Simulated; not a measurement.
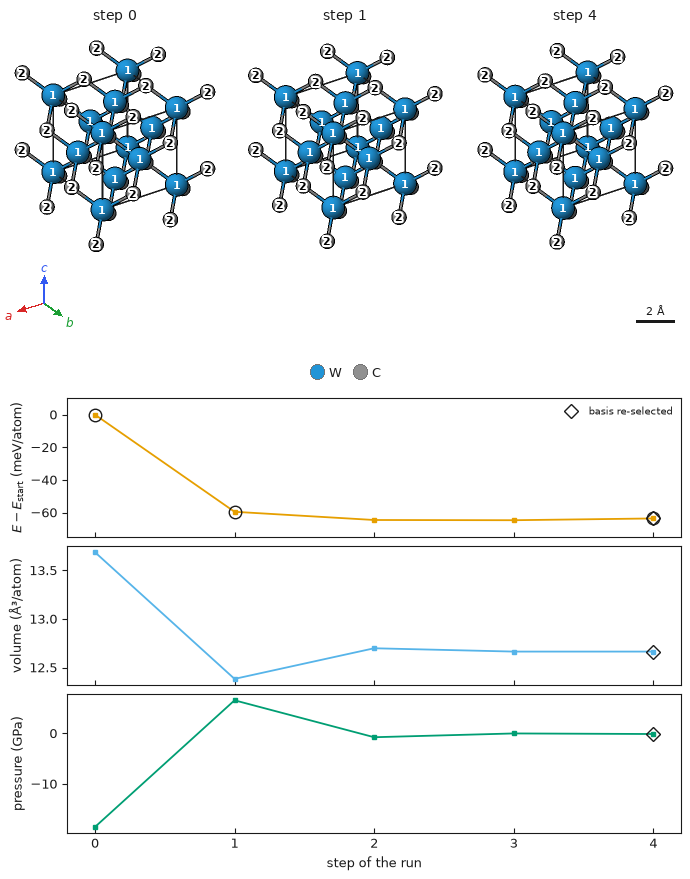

Frames of a relaxation of solid WC (built on the zinc blende type) (coarse preliminary run), marked on the history of the run. A ball-and-stick model of the conventional cell (4 times the calculation's cell), seen from a free direction. Lengths and directions refer to the drawn axes.

These are results of DFT PBEsol, scalar-relativistic, plane waves, PAW, not measurements.

The input:
```yaml
crystal:
  lattice:
    - [0.0, 2.3920423765, 2.3920423765]
    - [2.3920423765, 0.0, 2.3920423765]
    - [2.3920423765, 2.3920423765, 0.0]
  atoms:
    - { symbol: W, position: [0.0, 0.0, 0.0] }
    - { symbol: C, position: [0.25, 0.25, 0.25] }
basis:
  ecutwfc: 420
kpoints:
  mp_grid: { grid: [8, 8, 8] }
hamiltonian:
  xc: pbesol
scf:
  occupations: { method: gaussian, width: 0.1 }
output:
  forces: true
  stress: true
  eigenvalues: true
relax:
  adjacent_minimum: "off"
  f_tol: 0.05
  max_steps: 80
  cell: { stress_tol: 0.5 }
```

Launched with:
```bash
dft run input.yaml --threads 1 --pin off --max-ram 2560MiB --backend cpu --events-out ev --progress --plain --runs-dir out
```

**Describe the path.**

The atoms keep their places relative to the cell (all moves are under 0.005 Å). The drawn cell changes as follows: a = b = c 4.784 → 4.662 Å (−2.6 %); the volume changes by −7.5 %. Some distances before and after: W1–C2 2.072 → 2.019 Å. The space group stays F-43m (No. 216). Over 3 accepted moves (4 points after the start) the energy falls by 63.6 meV per atom. All forces vanish by symmetry, so only the cell relaxes. Pressure: −18.53 GPa at the start and −0.14 GPa at the end. The SCF was repeated once at an unchanged geometry on a basis and grid sized afresh for the cell, which shifted the energy by 1.1 meV per atom at most. The run took 5.8 s on 1 thread of Oxide Virtual Turin-like Processor (Zen 5) (shared host), peak memory 0.33 GiB. Energy changes below include the shifts from bases selected anew. From step 0 to 1: volume −9.5 %, energy −59.6 meV per atom. From step 1 to 4: volume +2.3 %, energy −4.1 meV per atom.

```tsv
step	E − E(0), meV/atom	pressure, GPa	volume, Å³/atom	note
0	0.00	-18.53	13.687	
1	-59.55	6.53	12.383	
2	-64.59	-0.77	12.698	
3	-64.72	-0.03	12.664	
4	-63.63	-0.14	12.664	same geometry, new basis
```
